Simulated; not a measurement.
System: LaS (space group Fm-3m).

Calculation: plane-wave density functional theory, PAW datasets, Gaussian smearing 0.05 eV: equation of state, the given cell scaled in volume with shape and atoms relaxed at each volume (as far as symmetry leaves them free); third-order Birch-Murnaghan fit. All runs: no spin polarisation.

- PAW set: soft_2
- k mesh: 10×10×10
- symmetry use: detected

Settings that differ: r2SCAN: wave cutoff 500 eV; PBE: wave cutoff 420 eV; V(given) differs: r2SCAN 25.52 Å³/atom, PBE 25.44 Å³/atom.

What does the calculation give for the energy above the given cell against V/V(given), with one curve for each functional? The cases: r2SCAN; PBE.

The fitted equilibrium volumes, smallest first, are PBE 25.44, r2SCAN 25.52 Å³/atom. The fitted bulk moduli, smallest first, are PBE 80.2, r2SCAN 84.1 GPa.

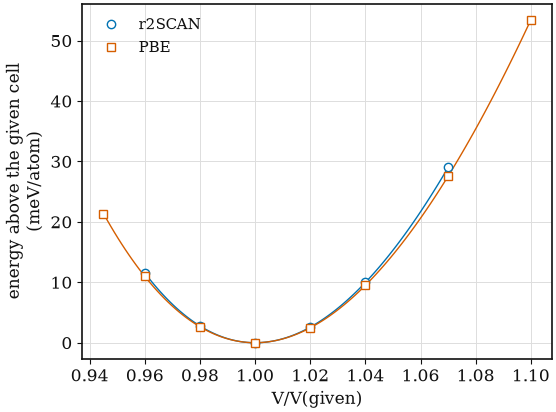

Cost: 14 of the runs behind this (inputs of 2 atoms) took 1.4 to 13 s of wall time each (median 2.1 s), on 2 threads of Arm Neoverse N1 or Intel Xeon 6975P-C (Granite Rapids). The hosts were shared, so the times are rough. The program was a development build.
